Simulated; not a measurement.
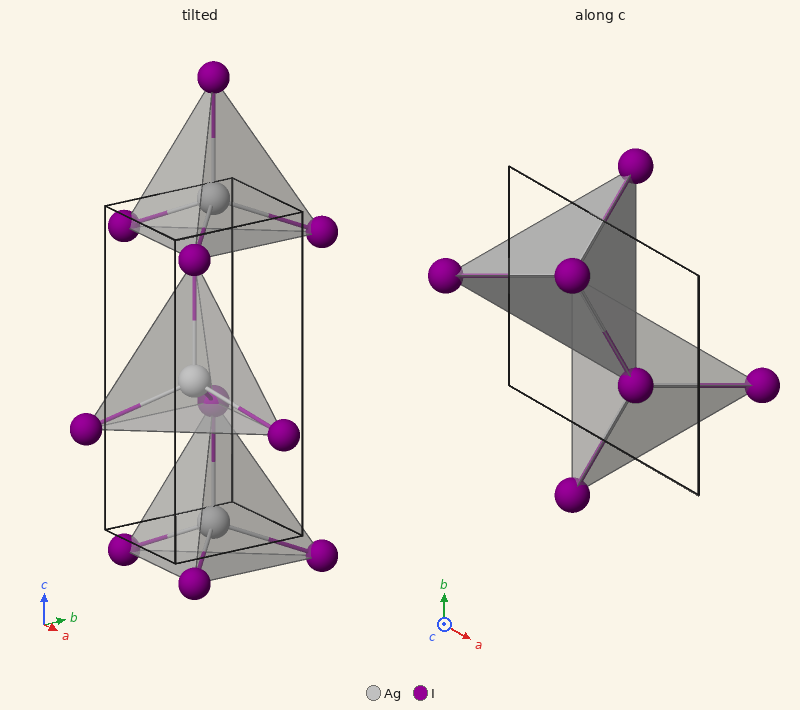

This polyhedral model is shown slightly off an axis and along the c axis. The conventional unit cell is outlined; an atom on or near a face, edge or corner is repeated at each equivalent position. A few atoms beyond the faces are included.

AgI, wurtzite, space group P6_3mc (No. 186), a = 4.651 Å, b = 4.651 Å, c = 7.637 Å, α = 90.00°, β = 90.00°, γ = 120.00°. The model was built from a structure type filled with these elements by a generator (whether the compound takes this form wasn't checked). The cell was then strained or its atoms displaced on purpose. It was the input of a calculation with the program.

This one geometry was computed with an electronic-structure code (DFT, plane waves, PAW) at three levels of theory: HSE06, r2SCAN and PBE. It was relaxed with r2SCAN and then strained.

> How does the band gap change with the level of theory?

PBE: a gap of 1.36 eV, direct; r2SCAN: a gap of 1.86 eV, direct; HSE06: a gap of 2.53 eV, direct.

> Collect the results in a table.

| level | cutoff (eV) | k-mesh of the run's cell | gap (eV) | pressure (GPa) |
| --- | --- | --- | --- | --- |
| HSE06 | 420 | 6×6×2 | 2.53 | 0.4 |
| r2SCAN | 500 | 6×6×4 | 1.86 | -0.2 |
| PBE | 420 | 6×6×4 | 1.36 | 0.5 |

Gaps are taken on the k-mesh, the band path or extra points of each run.

Wall time of the runs with 4 atoms in the input: PBE single point, 16 s; r2SCAN single point, 24 s; HSE06 single point, 6.5 min. They ran on 2 threads (processor not recorded). Launch command: `dft run input.yaml --threads 2 --pin off --max-ram 2211MiB --backend cpu --events-out ev --progress --plain --runs-dir out`. This isn't a like-for-like benchmark. The program was a development build.
